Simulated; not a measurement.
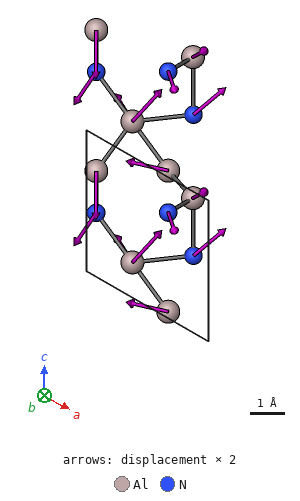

This is a relaxation of solid AlN (a generated structure, set up in I-4) (coarse preliminary run). The starting structure is drawn; purple arrows show the displacements (the part carried along by the change of the cell is left out), magnified 2 times.

Style: ball-and-stick. Shown: the cell of the calculation, repeated 1 × 1 × 2 with one cell outlined, along the b axis.

Computed with DFT PBE, scalar-relativistic, plane waves, PAW. (plane-wave cutoff 420 eV; k-point mesh 6 × 6 × 6; occupations gaussian; smearing width 0.1 eV; no spin polarisation; cell and atoms relaxed; force threshold 0.04 eV/Å; at most 70 steps)

What happened in the run?

Answer. Over 11 accepted moves (15 points after the start) the energy falls by 11.539 eV per cell of the calculation. The largest force component goes from 9.6 to 0.029 eV/Å. The pressure goes from 98.05 to 0.18 GPa. The line search rejected the trial steps at points 9, 11 of the run, counted from 0. The SCF was repeated twice at an unchanged geometry on a basis and grid sized afresh for the cell, which shifted the energy by 0.199 eV per cell of the calculation at most. The largest moves relative to the cell, 0.73 Å, are those of Al atoms. Largest moves by element: Al 0.73 Å, N 0.65 Å. Cell: a = b = c 4.418 → 4.776 Å (+8.1 %), α 109.4° → 105.7°, β 109.4° → 105.7°, γ 109.7° → 117.3°. Volume +24.6 %. Near-neighbour distances that change, for instance: Al–Al 1.835 → 3.314 Å, Al–N 2.958 → 2.004 Å, Al–Al 3.140 → 2.599 Å, N–N 1.835 → 2.234 Å. Near contacts open: Al–Al (1.83 → 3.31 Å). Bond angles that change, for instance: Al–N–Al 94.5° → 144.5°, Al–N–Al 119.3° → 82.1°, N–Al–N 119.3° → 154.8°. The space group (tolerance 0.01 Å) goes from I-4 (No. 82) to I-42m (No. 121).

Time and hardware: the PBE cell relaxation behind this (8 atoms in its input) took 83 s of wall time on one thread of Intel Xeon at 2.7 GHz, with a peak memory of 0.37 GiB. Command: `dft run input.yaml --threads 1 --pin off --max-ram 2560MiB --backend cpu --events-out ev --progress --plain --runs-dir out`. The host was shared, and the program was a development build.
